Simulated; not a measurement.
**What a change does: single-point calculation on MoS**

System: MoS (2 atoms in the cell).
Method of the first run: DFT PBEsol, scalar-relativistic, plane waves, PAW, spin-polarised.

The structure was built on a prototype by a generator; it need not be a known phase. Text and figures count atoms from 1; the logs count them from 0 in places.

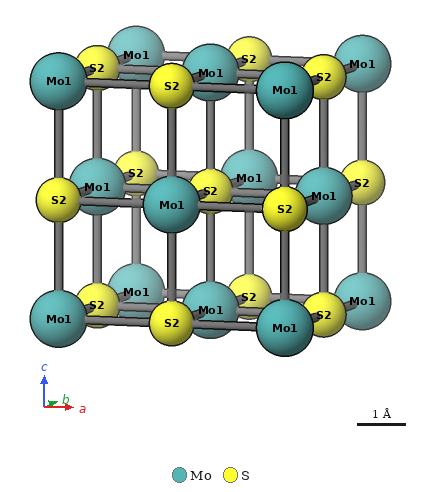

**Figure 1.** The structure (ball-and-stick view of the cell 4 times as large as that of the calculation, set on its symmetry axes, seen slightly off an axis; atoms are numbered from 1 in the order of the input). An atom can appear more than once, as a periodic image. Near neighbours in the periodic cell (some may lie outside the picture): Mo has 6 S at 2.54 Å; S has 6 Mo at 2.54 Å.

The input, the first run:
```yaml
crystal:
  lattice:
    - [0.0, 2.542058627, 2.542058627]
    - [2.542058627, 0.0, 2.542058627]
    - [2.542058627, 2.542058627, 0.0]
  atoms:
    - { symbol: Mo, position: [0.0, 0.0, 0.0], spin: 3.5 }
    - { symbol: S, position: [0.5, 0.5, 0.5] }
basis:
  ecutwfc: 420
kpoints:
  mp_grid: { grid: [14, 14, 14] }
hamiltonian:
  xc: pbesol
scf:
  occupations: { method: gaussian, width: 0.1 }
  lower_state_search: "off"
output:
  forces: true
  stress: true
  eigenvalues: true
  populations: true
magnetization:
  spin_polarized: true
```

Launched with:
```bash
dft run input.yaml --threads 1 --pin off --max-ram 2560MiB --backend cpu --events-out ev --progress --plain --runs-dir out
```

Hardware: 1 thread of Intel Xeon @ 2.50GHz (Skylake/Cascade Lake), 32 GiB of memory available, shared host.

Output, shortened to warnings, some set-up lines, iterations and results (the first run):
```
WARN: the starting moments were not kept: the SCF closed with an absolute magnetisation of 2.9e-4 μB, where they sum to 3.5 μB in size (1 site). That is at most 0.1 of that sum. Measured as dr2_m measures the in/out step, that magnetisation stands 2.5e-8 eV from none, at or under the dr2_threshold of 1.0e-7 eV: it is no larger than a step whose dr2_m would equal this threshold. The system may …
Basis set: ecut = 420 eV, 645 PW (Γ), exchange–correlation on 50×50×50 points (8 copies of the dense FFT grid, shifted against one another)
Symmetry: 48 space group operations
k-points: 104 of 2744
Initial density: superposition of atomic densities (chi_scale 0.1, normalization cell)
[...]
SCF iter   1: F=—  HF=-5782.321098 eV  |F-HF|=—  |Δ(HF+E_count)|=         —  Δρ=6.61e-2 (↑6.61e-2 ↓2.50e-2)  dr2=2.60e0  dr2_m=3.82e-1  M=2.141 μB ∫|m|=2.151 μB  β_m=0.30  …
SCF iter   2: F=—  HF=-5781.864390 eV  |F-HF|=—  |Δ(HF+E_count)|=   4.57e-1  Δρ=4.65e-2 (↑4.65e-2 ↓2.08e-2)  dr2=7.90e-1  dr2_m=2.61e-1  M=2.288 μB ∫|m|=2.302 μB  β_m=0.30  …
SCF iter   3: F=—  HF=-5781.813694 eV  |F-HF|=—  |Δ(HF+E_count)|=   5.07e-2  Δρ=3.25e-2 (↑3.25e-2 ↓1.68e-2)  dr2=2.76e-1  dr2_m=1.47e-1  M=2.205 μB ∫|m|=2.217 μB  β_m=0.59  …
SCF iter   4: F=—  HF=-5781.878238 eV  |F-HF|=—  |Δ(HF+E_count)|=   6.45e-2  Δρ=1.12e-2 (↑1.12e-2 ↓1.02e-2)  dr2=5.11e-3  dr2_m=3.26e-2  M=1.839 μB ∫|m|=1.845 μB  β_m=0.80  …
SCF iter   5: F=—  HF=-5781.940751 eV  |F-HF|=—  |Δ(HF+E_count)|=   6.25e-2  Δρ=9.63e-3 (↑9.63e-3 ↓6.92e-3)  dr2=3.35e-3  dr2_m=1.95e-2  M=1.300 μB ∫|m|=1.305 μB  β_m=0.58  …
[... 7 lines ...]
SCF iter  13: F=—  HF=-5781.991344 eV  |F-HF|=—  |Δ(HF+E_count)|=   2.55e-6  Δρ=2.96e-5 (↑2.96e-5 ↓2.92e-5)  dr2=8.79e-8  dr2_m=2.31e-7  M=-0.032 μB ∫|m|=0.033 μB  β_m=0.96  …
SCF iter  14: F=—  HF=-5781.991349 eV  |F-HF|=—  |Δ(HF+E_count)|=   4.81e-6  Δρ=1.74e-5 (↑8.74e-6 ↓1.74e-5)  dr2=1.55e-7  dr2_m=1.55e-8  M=-0.008 μB ∫|m|=0.009 μB  β_m=0.92  …
SCF iter  15: F=-5781.991349 eV  HF=-5781.991349 eV  |F-HF|=2.21e-10  |Δ(HF+E_count)|=   2.81e-7  Δρ=2.80e-6 (↑1.25e-6 ↓2.80e-6)  dr2=1.45e-9  dr2_m=7.31e-10  M=-0.002 μB …
SCF iter  16: F=-5781.991349 eV  HF=-5781.991349 eV  |F-HF|=3.82e-11  |Δ(HF+E_count)|=   1.87e-8  Δρ=4.79e-7 (↑2.22e-7 ↓4.79e-7)  dr2=8.31e-11  dr2_m=1.58e-11  M=-0.000 μB …
SCF 1 converged in 16 iterations: F = -5781.991349 eV  dr2 = 8.31e-11
SCF converged after 16 iterations
Magnetization: -0.0003 μB (9.9999 up, 10.0001 down)
Absolute magnetization: 0.0003 μB (∫|ρ↑−ρ↓|, with the PAW one-centre terms)
Spin contamination: 0.0000 ħ² per cell (⟨S²⟩ above its minimum at these occupations)
Per-site moments (μB) at R_I (Å): [(-0.00022697990249990753, 1.0485991836375), (-1.0755227078023467e-6, 1.0485991836375)]
Free energy (F): -5781.991349 eV
Harris-Foulkes:  -5781.991349 eV  (|F-HF|=3.82e-11)
Internal energy: -5781.975657 eV  (E = F + TS)
E sigma→0 (E₀):  -5781.983503 eV
Entropy (-TS):   -0.015693 eV (-7.846 meV/atom)
Fermi energy:    15.116874 eV
--- Per-component energies (eV) ---
  E_band       = -101.470725
  E_kinetic    = 548.410988
  E_local      = -1108.385099  (includes V_loc(G=0)·N_el)
  E_nonlocal   = 174.844837
  E_hartree    = 374.455428
  E_xc         = -277.371340
  E_vxc        = -314.437102  (∫ρ·V_xc dr)
  E_paw        = -3728.610403  (= ΣΔE_a)
  E_vpaw       = -150.815556  (= ΣTr[D̂ρ^β])
  E_aug_tail   = 0.000045  (compensation charges beyond the density's cutoff)
  E_ewald      = -1765.591361
  E_core_change = 0.271249  (= ΣΔE_core)
  E_smearing   = -0.015693  (= −TS)
  E_closure    = -0.000000  (closes the sum)
  Σ components = -5781.991349   (vs F -5781.991349, Δ=0.00e0)
--- Forces (eV/Å), atoms counted from 1 ---
  atom   1  Mo    -0.00000000     0.00000000     0.00000000
  atom   2  S      0.00000000     0.00000000     0.00000000
  max |Σ_I F_I| component: 4.21e-30 eV/Å
--- Stress (GPa, compression-positive) ---
      -16.896823       0.000000      -0.000000
       -0.000000     -16.896823       0.000000
        0.000000       0.000000     -16.896823
  P = ⅓ Tr σ = -16.8968 GPa (-168.968 kbar)
--- Löwdin populations: 2 sites ---
  site symbol       q [e]    m [muB]
     0     Mo     13.8188    -0.0003
     1      S      6.0300     0.0000
  spilling = 0.007559 (of n_electrons = 20.000000)
```

For the second run the input was changed thus:
```diff
-    - [0.0, 2.542058627, 2.542058627]
-    - [2.542058627, 0.0, 2.542058627]
-    - [2.542058627, 2.542058627, 0.0]
+    - [0.0, 2.4478204281, 2.4478204281]
+    - [2.4478204281, 0.0, 2.4478204281]
+    - [2.4478204281, 2.4478204281, 0.0]
```

How does the second run compare with the first run?

With the same functional and potentials, the second run lies 103.3 meV per atom lower. The pressure goes from −16.90 to 0.01 GPa. The volume per atom goes from 16.43 to 14.67 Å³. The SCF takes 14 iterations against 16. The plane waves at Γ go from 645 to 537. On the same kind of shared host the second run took about 0.62 times as long.

Output, shortened to warnings, some set-up lines, iterations and results (the second run):
```
WARN: the starting moments were not kept: the SCF closed with an absolute magnetisation of 7.1e-6 μB, where they sum to 3.5 μB in size (1 site). That is at most 0.1 of that sum. Measured as dr2_m measures the in/out step, that magnetisation stands 1.4e-11 eV from none, at or under the dr2_threshold of 1.0e-7 eV: it is no larger than a step whose dr2_m would equal this threshold. The system may …
Basis set: ecut = 420 eV, 537 PW (Γ), exchange–correlation on 48×48×48 points (8 copies of the dense FFT grid, shifted against one another)
Symmetry: 48 space group operations
k-points: 104 of 2744
Initial density: superposition of atomic densities (chi_scale 0.1, normalization cell)
[...]
SCF iter   1: F=—  HF=-5782.294165 eV  |F-HF|=—  |Δ(HF+E_count)|=         —  Δρ=7.87e-2 (↑7.87e-2 ↓3.30e-2)  dr2=2.52e0  dr2_m=6.02e-1  M=1.784 μB ∫|m|=1.793 μB  β_m=0.30  …
SCF iter   2: F=—  HF=-5781.833439 eV  |F-HF|=—  |Δ(HF+E_count)|=   4.61e-1  Δρ=5.93e-2 (↑5.93e-2 ↓3.12e-2)  dr2=8.10e-1  dr2_m=4.70e-1  M=1.908 μB ∫|m|=1.919 μB  β_m=0.30  …
SCF iter   3: F=—  HF=-5781.777006 eV  |F-HF|=—  |Δ(HF+E_count)|=   5.64e-2  Δρ=3.25e-2 (↑3.25e-2 ↓2.99e-2)  dr2=3.97e-2  dr2_m=2.37e-1  M=1.839 μB ∫|m|=1.850 μB  β_m=0.37  …
SCF iter   4: F=—  HF=-5781.901330 eV  |F-HF|=—  |Δ(HF+E_count)|=   1.24e-1  Δρ=2.88e-2 (↑2.88e-2 ↓2.45e-2)  dr2=2.08e-2  dr2_m=1.85e-1  M=1.524 μB ∫|m|=1.537 μB  β_m=0.38  …
SCF iter   5: F=—  HF=-5782.096119 eV  |F-HF|=—  |Δ(HF+E_count)|=   1.95e-1  Δρ=1.49e-2 (↑1.49e-2 ↓1.49e-2)  dr2=1.01e-3  dr2_m=5.92e-2  M=0.990 μB ∫|m|=1.000 μB  β_m=0.78  …
[... 5 lines ...]
SCF iter  11: F=-5782.198039 eV  HF=-5782.198039 eV  |F-HF|=4.15e-8  |Δ(HF+E_count)|=   1.26e-6  Δρ=1.86e-5 (↑1.63e-5 ↓1.86e-5)  dr2=4.79e-9  dr2_m=7.96e-8  M=-0.002 μB …
SCF iter  12: F=-5782.198039 eV  HF=-5782.198039 eV  |F-HF|=3.41e-9  |Δ(HF+E_count)|=   1.96e-7  Δρ=5.44e-6 (↑4.98e-6 ↓5.44e-6)  dr2=7.58e-10  dr2_m=6.91e-9  M=-0.001 μB …
SCF iter  13: F=-5782.198039 eV  HF=-5782.198039 eV  |F-HF|=4.18e-11  |Δ(HF+E_count)|=   1.67e-8  Δρ=1.16e-6 (↑6.81e-7 ↓1.16e-6)  dr2=1.89e-10  dr2_m=2.09e-10  M=-0.000 μB …
SCF iter  14: F=-5782.198039 eV  HF=-5782.198039 eV  |F-HF|=5.46e-12  |Δ(HF+E_count)|=  5.06e-10  Δρ=1.26e-7 (↑1.26e-7 ↓3.54e-8)  dr2=9.31e-12  dr2_m=9.86e-13  M=-0.000 μB …
SCF 1 converged in 14 iterations: F = -5782.198039 eV  dr2 = 9.31e-12
SCF converged after 14 iterations
Magnetization: -0.0000 μB (10.0000 up, 10.0000 down)
Absolute magnetization: 0.0000 μB (∫|ρ↑−ρ↓|, with the PAW one-centre terms)
Spin contamination: 0.0000 ħ² per cell (⟨S²⟩ above its minimum at these occupations)
Per-site moments (μB) at R_I (Å): [(-5.254862674097009e-6, 1.0097259265912502), (1.517884369536617e-7, 1.0097259265912502)]
Free energy (F): -5782.198039 eV
Harris-Foulkes:  -5782.198039 eV  (|F-HF|=5.46e-12)
Internal energy: -5782.185217 eV  (E = F + TS)
E sigma→0 (E₀):  -5782.191628 eV
Entropy (-TS):   -0.012822 eV (-6.411 meV/atom)
Fermi energy:    17.392201 eV
--- Per-component energies (eV) ---
  E_band       = -61.479966
  E_kinetic    = 555.376875
  E_local      = -1017.786414  (includes V_loc(G=0)·N_el)
  E_nonlocal   = 174.986357
  E_hartree    = 347.686159
  E_xc         = -280.175047
  E_vxc        = -318.141646  (∫ρ·V_xc dr)
  E_paw        = -3728.979894  (= ΣΔE_a)
  E_vpaw       = -151.287413  (= ΣTr[D̂ρ^β])
  E_aug_tail   = 0.000044  (compensation charges beyond the density's cutoff)
  E_ewald      = -1833.564546
  E_core_change = 0.271249  (= ΣΔE_core)
  E_smearing   = -0.012822  (= −TS)
  E_closure    = -0.000000  (closes the sum)
  Σ components = -5782.198039   (vs F -5782.198039, Δ=0.00e0)
--- Forces (eV/Å), atoms counted from 1 ---
  atom   1  Mo    -0.00000000     0.00000000    -0.00000000
  atom   2  S      0.00000000     0.00000000     0.00000000
  max |Σ_I F_I| component: 3.02e-30 eV/Å
--- Stress (GPa, compression-positive) ---
        0.007692      -0.000000       0.000000
       -0.000000       0.007692      -0.000000
        0.000000      -0.000000       0.007692
  P = ⅓ Tr σ = 0.0077 GPa (0.077 kbar)
--- Löwdin populations: 2 sites ---
  site symbol       q [e]    m [muB]
     0     Mo     13.9079    -0.0000
     1      S      5.9152     0.0000
  spilling = 0.008845 (of n_electrons = 20.000000)
```

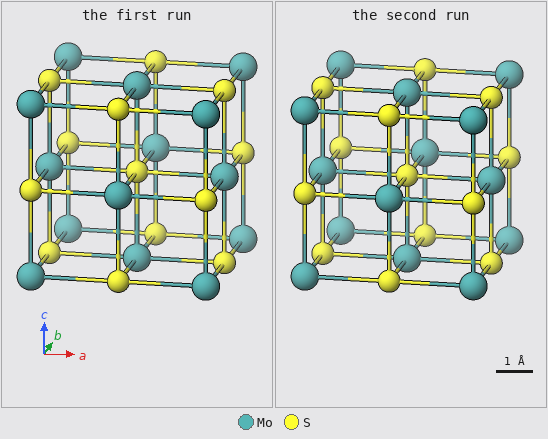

**Figure 2.** The two input geometries at one scale (ball-and-stick view of the cell 4 times as large as that of the calculation, set on its symmetry axes, seen slightly off an axis). No atom moves by more than 0.005 Å relative to the cell. The drawn cell changes as follows: a = b = c 5.084 → 4.896 Å (−3.7 %); the volume changes by −10.7 %. Among the contacts that change: Mo–S 2.542 → 2.448 Å.

The two runs side by side:

```tsv
quantity	the first run	the second run
outcome	converged	converged
free energy per atom (eV)	−2890.9957	−2891.0990
energy per atom, smearing taken to zero (eV)	−2890.9918	−2891.0958
gap on the mesh (eV)	0.00	0.00
net moment of the cell (μB)	0.00	0.00
absolute moment of the cell (μB)	0.00	0.00
pressure (GPa)	−16.90	0.01
volume per atom (Å³)	16.43	14.67
largest force (eV/Å)	0.000	0.000
SCF iterations	16	14
irreducible k-points	104	104
plane waves at Γ	645	537
wall time (shared host)	16 s	9.8 s
```

For both runs: Warnings: starting moments were lost or changed. For the first run: The cell is under a tension of 16.9 GPa at this level, so it is not at its volume of zero pressure.
